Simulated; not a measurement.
A series of calculations on Zr₁₂C

**1. Relaxation**

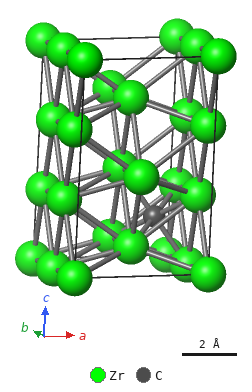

This is the input geometry for a relaxation of a defect cell of composition Zr₁₂C. Style: ball-and-stick. Shown: the cell of the calculation, reduced to other axes, slightly off an axis. Lengths and directions refer to the drawn axes.

It is an interstitial C in hcp Zr. The run prepares the start of a later molecular dynamics calculation, from a guessed geometry.

Computed with DFT PBE, scalar-relativistic, plane waves, PAW.

Input
```yaml
crystal:
  lattice:
    - [6.46, 0.0, 0.0]
    - [-4.845, 8.391786, 0.0]
    - [0.0, 0.0, 5.14539]
  atoms:
    - { symbol: Zr, position: [0.0, 0.0, 0.0] }
    - { symbol: Zr, position: [0.1666667, 0.2222222, 0.5] }
    - { symbol: Zr, position: [0.0, 0.3333333, 0.0] }
    - { symbol: Zr, position: [0.1666667, 0.5555556, 0.5] }
    - { symbol: Zr, position: [0.0, 0.6666667, 0.0] }
    - { symbol: Zr, position: [0.1666667, 0.8888889, 0.5] }
    - { symbol: Zr, position: [0.5, 0.0, 0.0] }
    - { symbol: Zr, position: [0.6666667, 0.2222222, 0.5] }
    - { symbol: Zr, position: [0.5, 0.3333333, 0.0] }
    - { symbol: Zr, position: [0.6666667, 0.5555556, 0.5] }
    - { symbol: Zr, position: [0.5, 0.6666667, 0.0] }
    - { symbol: Zr, position: [0.6666667, 0.8888889, 0.5] }
    - { symbol: C, position: [0.3345332, 0.7792371, 0.2493641] }
basis:
  ecutwfc: 420.0
kpoints:
  mp_grid: { grid: [3, 2, 3] }
hamiltonian:
  xc: pbe
scf:
  occupations: { method: fermi_dirac, width: 0.1 }
  lower_state_search: "off"
relax:
  f_tol: 0.08
  max_steps: 25
  adjacent_minimum: "off"
output:
  write_density: true
  write_potential: true
  elf: true
  volumetric_format: npy
```

Run as
```bash
dft run input.yaml --threads 2 --pin off --max-ram 5120MiB --backend cpu --events-out ev --progress --plain --runs-dir out
```

Q: Predict the outcome.

A: The largest move is that of Zr1, 0.042 Å along [1 −1 −3]. By element the largest moves are Zr 0.042 Å, C 0.005 Å. The lattice vectors keep their values. Near-neighbour distances that change, for instance: Zr1–Zr3 3.230 → 3.170 Å, Zr1–Zr9 3.230 → 3.185 Å, Zr2–Zr10 3.230 → 3.186 Å, Zr1–Zr12 3.177 → 3.218 Å. Over 1 accepted move (2 points after the start) the energy falls by 33.1 meV per cell of the calculation. The largest force component goes from 0.31 to 0.072 eV/Å. The line search rejected the trial step at point 1 of the run, counted from 0. The run took 36 s on 2 threads of Intel(R) Xeon(R) Platinum 8259CL CPU @ 2.50GHz (Skylake/Cascade Lake) (shared host), peak memory 0.81 GiB.

The structure at the end:

```
CELL_PARAMETERS angstrom
6.46000 0.00000 0.00000
-4.84500 8.39179 0.00000
0.00000 0.00000 5.14539
ATOMIC_POSITIONS crystal
Zr 0.00363 0.00491 0.99798
Zr 0.16797 0.22351 0.50162
Zr 0.99823 0.33020 0.99721
Zr 0.16648 0.55575 0.49838
Zr 0.00277 0.66704 0.99755
Zr 0.16866 0.88864 0.50137
Zr 0.50028 0.99992 0.00092
Zr 0.66880 0.22575 0.50300
Zr 0.49869 0.33218 0.99857
Zr 0.66322 0.55085 0.50185
Zr 0.49778 0.66677 0.99870
Zr 0.66396 0.88841 0.50263
C 0.33407 0.77865 0.24958
```

Limits of the set-up: the k-point mesh may be coarse for a cell with partly filled bands; the periodic images lie only 5.1 Å apart, so the values are limited by the cell's size.

**2. Dynamics**

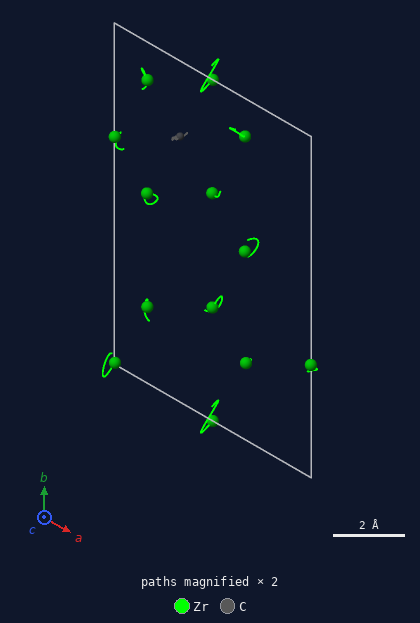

A Born-Oppenheimer molecular dynamics run of Zr with an interstitial C (13 atoms in the cell), 170 fs long. Lines trace each atom's path, in the colour of its element; spheres stand at the starting positions. The excursions are magnified 2 times. Seen along the c axis in the simulation cell.

Theory: DFT PBE, scalar-relativistic, plane waves, PAW. Settings: plane-wave cutoff 420 eV; k-point mesh 3 × 2 × 3; Fermi-Dirac smearing 0.1 eV; constant energy (NVE); velocities drawn for 1200 K; time step 1 fs.

Q: How do the atoms move?

A: Root-mean-square distances from the starting positions over the second half, with the common drift of all atoms taken out: Zr 0.19 Å, C 0.08 Å. The run lasts only 170 fs, too short to tell vibration from diffusion. Over the second half the temperature averages 568 K (spread ±139 K). The first frame carries almost no forces, so kinetic energy first flows into potential energy: the temperature drops from 1200 to 179 K within 48 fs, and without a thermostat its mean stays below the start. The potential energy still changes at the end, so equilibrium isn't shown. The potential energy in the second half lies on average 75.5 meV per atom above the first frame.

Limits of the set-up: the k-point mesh may be coarse for a cell with partly filled bands; the periodic images lie only 5.1 Å apart, so the values are limited by the cell's size.

Cost: 15 min on 2 threads of Intel(R) Xeon(R) Platinum 8259CL CPU @ 2.50GHz (Skylake/Cascade Lake) (shared host), peak memory 0.99 GiB.

**3. Dynamics**

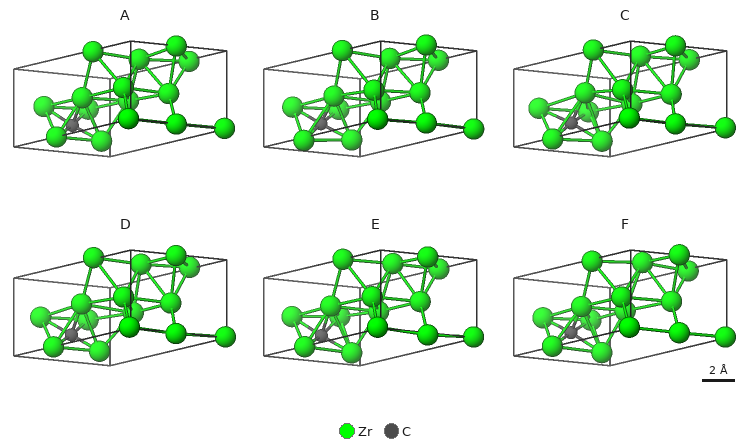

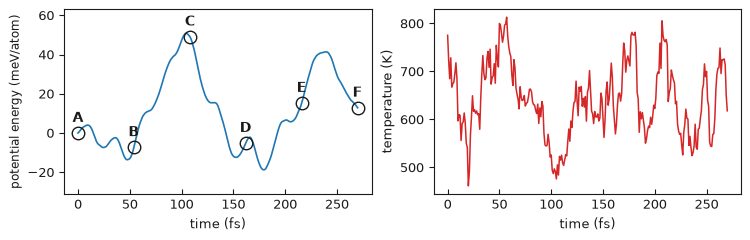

A Born-Oppenheimer molecular dynamics run of Zr with an interstitial C (13 atoms in the cell), 270 fs long. It starts from the last geometry of an earlier run, with fresh velocities. Frames (A at 0 fs, B at 54 fs, C at 108 fs, D at 162 fs, E at 216 fs, F at 270 fs) and the history of the run. The picture is a ball-and-stick view of the simulation cell, seen from a free direction. Bonds to atoms that aren't drawn are left out.

All numbers below come from DFT PBE, scalar-relativistic, plane waves, PAW. Run with plane-wave cutoff 420 eV; k-point mesh 3 × 2 × 3; Fermi-Dirac smearing 0.1 eV; Langevin thermostat (NVT); set temperature 840 K; time step 1 fs; friction 0.01 per fs.

Q: What do the frames and curves show?

A: In the second half of the run the atoms are, in the root-mean-square, this far from where they began (common drift taken out): Zr 0.24 Å, C 0.19 Å. That is small against the typical shortest distance between atoms in the first frame, about 2.4 Å: the atoms vibrate about their sites and the arrangement holds. Over the second half the temperature averages 645 K (spread ±69 K). The potential energy still changes at the end, so equilibrium isn't shown. The potential energy in the second half lies on average 9.8 meV per atom above the first frame.

Limits of the set-up: the k-point mesh may be coarse for a cell with partly filled bands; the periodic images lie only 5.1 Å apart, so the values are limited by the cell's size.

Cost: 31 min on 2 threads of Intel(R) Xeon(R) Platinum 8259CL CPU @ 2.50GHz (Skylake/Cascade Lake), on a shared host, peak memory 1 GiB.
